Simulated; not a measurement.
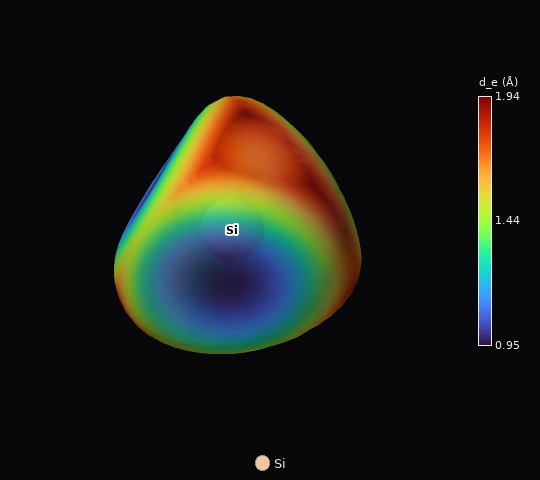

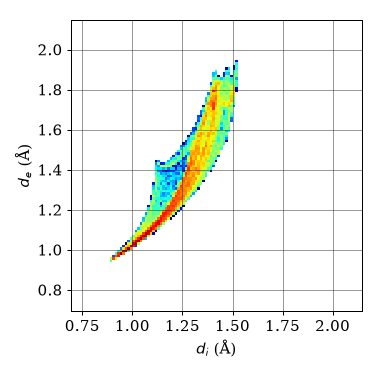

Hirshfeld surface computed for one Si atom in SiC in space group Aea2, coloured by d_e. The second picture is its fingerprint plot, coloured by area on a logarithmic scale (blue little, red much).

The surface is where the fragment's share of the procrystal density (the sum of the densities of spherically averaged neutral Hartree-Fock atoms) equals one half. d_i and d_e are the distances from the surface to the nearest nucleus inside and outside.

Source of the atomic positions: the geometry relaxed with DFT PBE, scalar-relativistic, plane waves, PAW; the starting structure was generated, so it need not be a known form of this composition.

```cif
data_structure
_symmetry_space_group_name_H-M 'Aea2'
_symmetry_Int_Tables_number 41
_cell_length_a 6.7705
_cell_length_b 5.0378
_cell_length_c 4.9506
_cell_angle_alpha 90.000
_cell_angle_beta 90.000
_cell_angle_gamma 90.000
_cell_volume 168.85
loop_
_atom_site_label
_atom_site_type_symbol
_atom_site_symmetry_multiplicity
_atom_site_Wyckoff_symbol
_atom_site_fract_x
_atom_site_fract_y
_atom_site_fract_z
_atom_site_occupancy
Si1 Si 8 b 0.36799 0.18209 0.06705 1
C1 C 8 b 0.37102 0.79837 0.93295 1
```

What is the shortest distance from the fragment to an atom outside it?

Si–C, 1.84 Å.

How is the surface shared among contacts (nearest atom inside ··· nearest atom outside)?

Si···C 97 %, Si···Si 2.9 %. The surface faces 6 neighbours with more than 2 % of its area each: 5 C + 1 Si.

Give the size and shape of the surface.

It encloses about 8.0 Å³, has an area of about 21 Å² and a globularity of 0.94 (1 for a sphere).

Where does the fingerprint reach closest to the origin?

The smallest d_i + d_e is about 1.8 Å, which belongs to the shortest contact, Si···C at 1.84 Å; d_e runs from 0.95 to 1.94 Å.

The PBE cell relaxation behind this (8 atoms in its input) took 2.1 min of wall time on one thread of Arm Neoverse V2, with a peak memory of 0.47 GiB. Launch command: `dft run input.yaml --threads 1 --pin off --max-ram 2560MiB --backend cpu --events-out ev --progress --plain --runs-dir out`. The host was shared with other jobs. The program was a development build.
